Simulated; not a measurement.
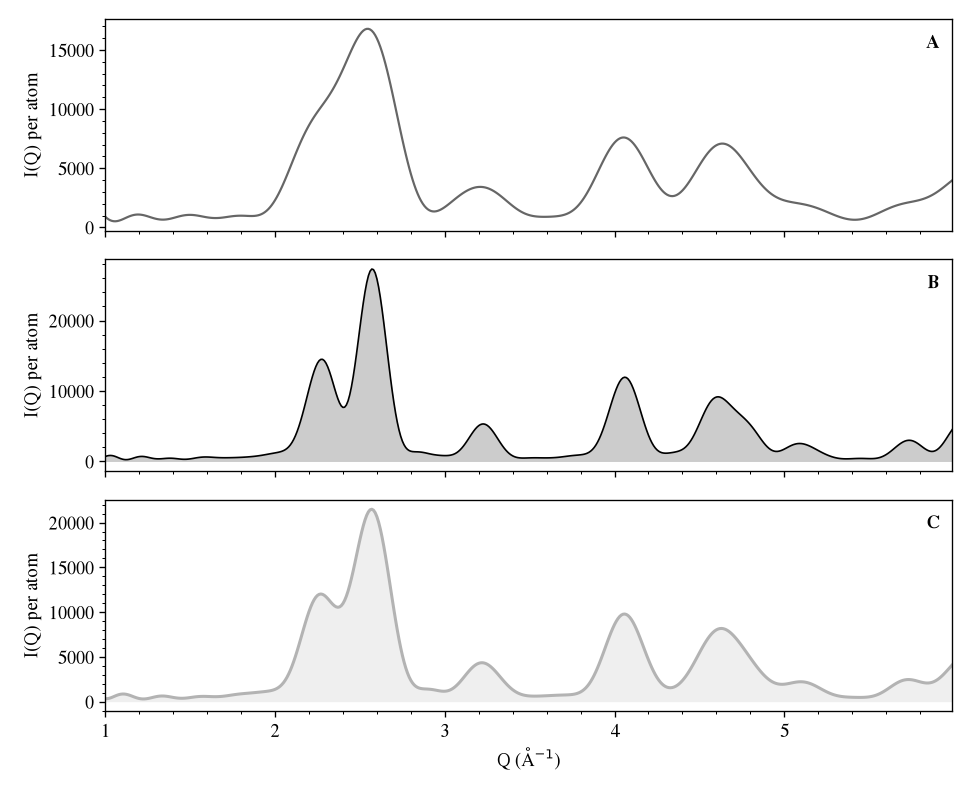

X-ray scattering of spheres cut from the crystal structure of Pa (P6_3/mmc, a = 3.128 Å, b = 3.128 Å, c = 5.592 Å, α = 90.00°, β = 90.00°, γ = 120.00°), calculated atom by atom with the Debye equation (B = 0.5 Å², no relaxation of the surface). Structure used: coordinates from a relaxation with the program, DFT, PBEsol, plane waves (420 eV) with PAW, scalar-relativistic; the starting structure was generated, so it need not be a known form of this composition.

### The spheres are 20, 28 and 36 Å across. Which curve is which?

curve A: 20 Å (195 atoms); curve B: 36 Å (1039 atoms); curve C: 28 Å (491 atoms). Peak widths go roughly as 2π/D, so the largest sphere has the sharpest peaks.

### Index the main peaks of the largest sphere.

Q ≈ 2.27 Å⁻¹: 002 + 100; Q ≈ 2.57 Å⁻¹: 101; Q ≈ 3.23 Å⁻¹: 102; Q ≈ 4.06 Å⁻¹: 110 + 103; Q ≈ 4.61 Å⁻¹: 112; Q ≈ 5.09 Å⁻¹: 104 + 202.

The PBEsol relaxation behind this (2 atoms in its input) took 9.2 s of wall time on 4 threads of Arm Neoverse N1, with a peak memory of 0.42 GiB. The host was shared, so the time is rough. The program was a development build.
